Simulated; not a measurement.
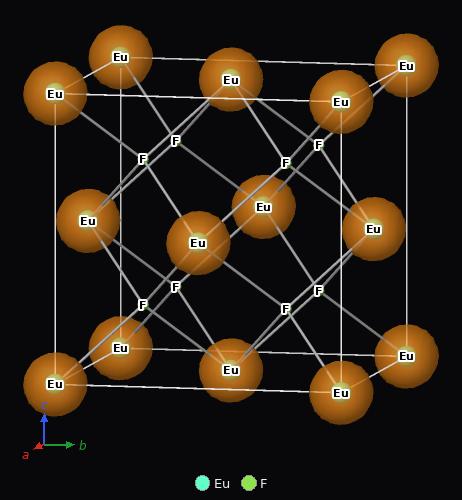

Figure 1: EuF₂. Isosurfaces of the magnetisation density (up minus down) at +1.5 (orange) and −1.5 e/Å³ (purple), seen slightly off an axis. Sticks mark near contacts.

Space group Fm-3m; started from the fluorite prototype; computed pressure about −3 GPa in this cell; no Hubbard U on the f states and no spin–orbit coupling; spin-polarised.

Level of theory: DFT r2SCAN, scalar-relativistic, plane waves, PAW.

The density is the valence pseudo-density of a PAW calculation; it isn't the true density close to the nuclei.

Q: Which atoms carry the moments, and with what signs?

A: The largest spin moments sit on Eu: +6.8 μB (×4) in one cell of 12 atoms: parallel main moments, as the calculation's own cell holds one site of this kind. The cell of the calculation (3 atoms) carries 7.0 μB of net spin moment. Only one sign reaches the isovalue.

The r2SCAN single point behind this (3 atoms in its input) took 12 s of wall time on 2 threads of AMD EPYC 7R43 (Zen 3), with a peak memory of 0.63 GiB. The host was shared, so the time is rough. The program was a development build.
